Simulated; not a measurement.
Input file:

```
crystal:
  lattice:
    - [6.362793399, 0.0, 0.0]
    - [0.0, 6.362793399, 0.0]
    - [0.0, 0.0, 6.362793399]
  atoms:
    - { symbol: Zn, position: [0.0, 0.5, 0.5] }
    - { symbol: Zn, position: [0.0, 0.0, 0.0] }
    - { symbol: Zn, position: [0.5, 0.5, 0.0] }
    - { symbol: Zn, position: [0.5, 0.0, 0.5] }
    - { symbol: Se, position: [0.8913610888, 0.1086389112, 0.6086389112] }
    - { symbol: Se, position: [0.1086389112, 0.8913610888, 0.3913610888] }
    - { symbol: Se, position: [0.6086389112, 0.6086389112, 0.6086389112] }
    - { symbol: Se, position: [0.3913610888, 0.3913610888, 0.3913610888] }
    - { symbol: Se, position: [0.6086389112, 0.8913610888, 0.1086389112] }
    - { symbol: Se, position: [0.3913610888, 0.1086389112, 0.8913610888] }
    - { symbol: Se, position: [0.1086389112, 0.6086389112, 0.8913610888] }
    - { symbol: Se, position: [0.8913610888, 0.3913610888, 0.1086389112] }
basis:
  ecutwfc: 420
kpoints:
  mp_grid: { grid: [4, 4, 4] }
  band_path:
    path:
      - [[0.0, 0.0, 0.0], [0.0, 0.5, 0.0], [0.5, 0.5, 0.0], [0.0, 0.0, 0.0], [0.5, 0.5, 0.5], [0.0, 0.5, 0.0]]
      - [[0.5, 0.5, 0.5], [0.5, 0.5, 0.0], [0.5, 0.0, 0.0]]
    npoints: 10
hamiltonian:
  xc: pbe
scf:
  occupations: { method: gaussian, width: 0.02 }
  n_extra_bands: 30
output:
  forces: true
  stress: true
  eigenvalues: true
  populations: true
  dos: { projected: true, de: 0.02, nscf_kmesh: { grid: [6, 6, 6] } }
  bader: false
  write_density: true
  write_potential: true
  elf: true
  volumetric_format: npy
```

Launched as:

```sh
dft run input.yaml --threads 1 --pin off --max-ram 2560MiB --backend cpu --events-out ev --progress --plain --runs-dir out
```

Below, planes, directions and counts refer to the conventional cell (a = 6.36 Å, b = 6.36 Å, c = 6.36 Å, α = 90.00°, β = 90.00°, γ = 90.00°).

Space group Pa-3; a generated structure, not necessarily the stable one.

All numbers below come from DFT PBE, scalar-relativistic, plane waves, PAW.

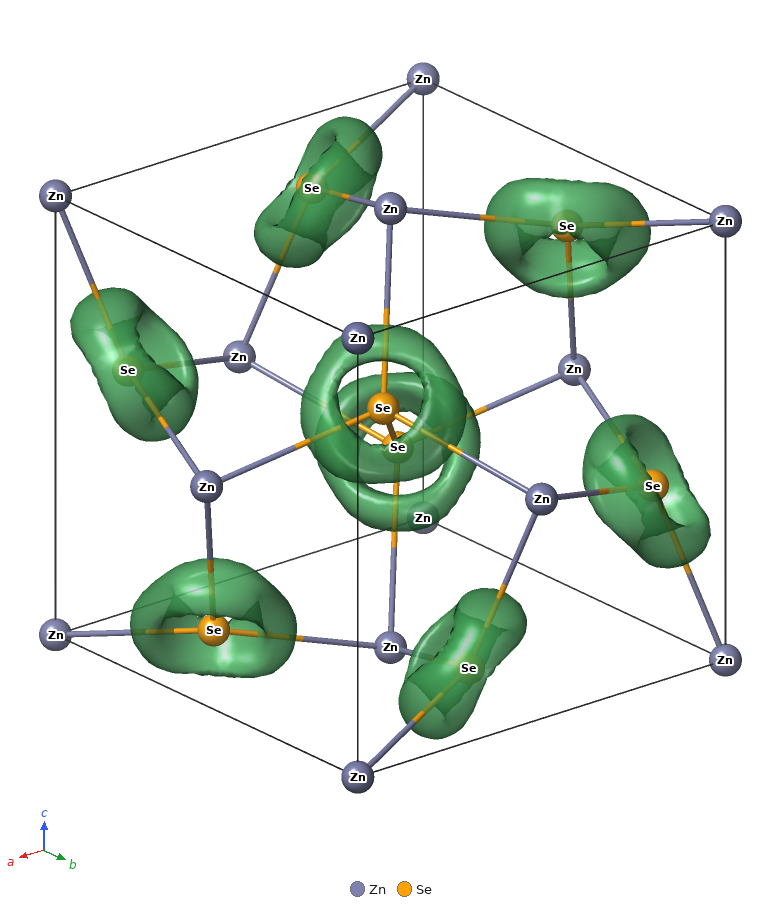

ZnSe₂. Isosurface of the electron localisation function at 0.8 (green), seen at an oblique angle. Only the valence region is drawn (cores and ρ < 0.01 e/Å³ removed). Sticks mark near contacts.

In a PAW calculation such maps are meaningful between the atoms, not at the nuclei.

Where are the electrons localised?

The ELF exceeds this value in eight regions wrapped around Se (the valence shell of each), counted in one cell of 12 atoms. Any copies at cell faces, edges or corners count once. Along the contacts the grid gives the following. Se–Se (2.39 Å): the ELF peaks at about 0.70 between the atoms. Zn–Se (2.68 Å): the ELF is about 0.55 at the midpoint and 0.15 at its lowest between the atoms.

Does the calculation give a band gap?

It is gapped, with a Kohn–Sham gap of 0.81 eV on the k-point mesh, an upper bound to the gap of this method.

The PBE single point behind this (12 atoms in its input) took 1.8 min (wall time) on one thread of Intel Xeon at 2.7 GHz, with a peak memory of 1.3 GiB. The host was shared, so the time is rough. The program was a development build.
